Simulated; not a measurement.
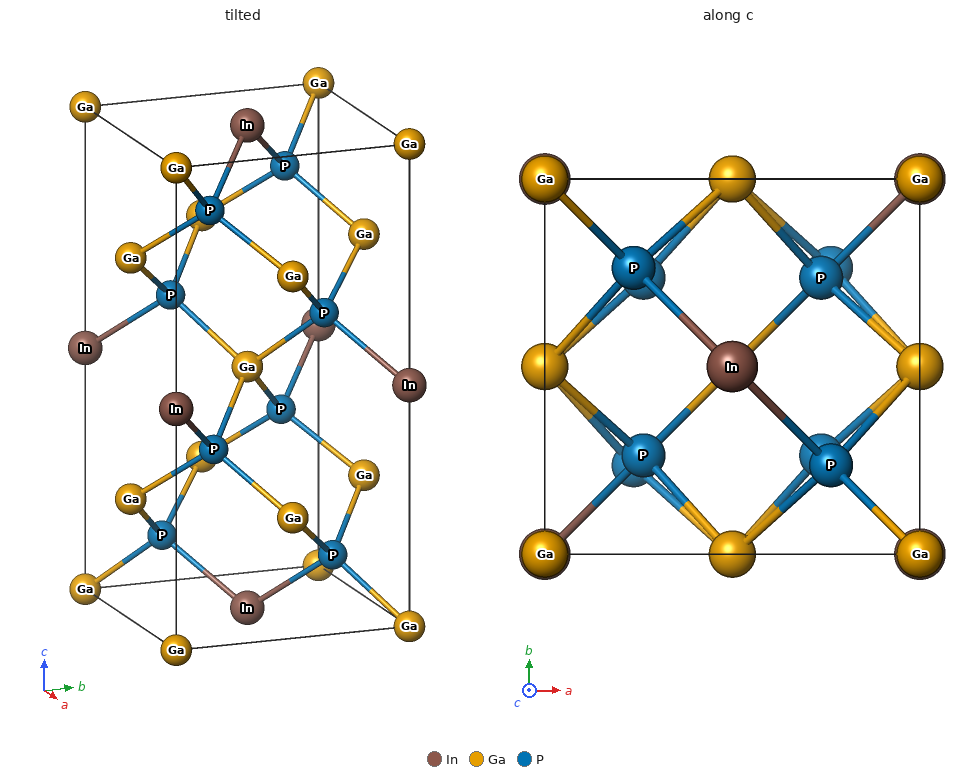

The image is a ball-and-stick drawing of a crystal, viewed slightly off an axis and along the c axis. The wireframe shows the conventional unit cell. Cell: a = 5.62 Å, b = 5.62 Å, c = 11.22 Å, α = 90.00°, β = 90.00°, γ = 90.00°.

Starting structure: a structure type filled with these elements by a generator (whether the compound takes this form wasn't checked). Earlier steps of the study, as a rule a relaxation of our own, may have changed the cell and positions, so they can lie some per cent off the listed ones. A calculation with the program used it as input.

> What can be read from this drawing?

Formula: InGa3P4. The symmetry is that of I-42m (No. 121), on a body-centred tetragonal lattice. The cell has 16 atoms, namely 2 In, 6 Ga, 8 P. Each In atom has four P in a tetrahedral arrangement at about 2.6 Å around it. Each Ga has four P in a tetrahedral arrangement at about 2.4 Å. The coordination shell of P holds three Ga and one In in a distorted tetrahedral arrangement (about 2.4 Å to Ga, 2.6 Å to In). The bonds build a three-dimensional framework.

Method used: DFT PBE, scalar-relativistic, plane waves, PAW. It ran with an energy cutoff of 420 eV, k-points about 0.20 Å⁻¹ apart, Gaussian smearing of 0.02 eV, no spin polarisation.

> Does it come out as a metal, or with a gap?

A semiconductor at this level, with a gap of 1.16 eV, direct.

> List the Bader charges.

In +0.87 e; Ga +0.84 e; P -0.85 e.

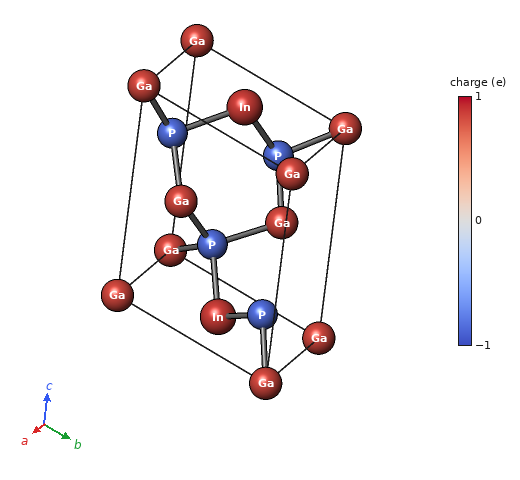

The atoms coloured by those charges. The run's cell of 8 atoms is drawn in a reduced setting, so axes and origin can differ from the first picture.

> Is this the optimised geometry for these settings?

Yes. The largest force is 0.01 eV/Å. The pressure is 0.0 GPa, close to zero.

The PBE single point behind this (8 atoms in its input) took 1.9 min of wall time on 4 threads of Arm Neoverse V1, with a peak memory of 1.3 GiB. The command was `dft run input.yaml --threads 4 --pin off --max-ram 8192MiB --backend cpu --events-out ev --progress --plain --runs-dir out`. The host was shared, so the time is rough. The program was a development build.
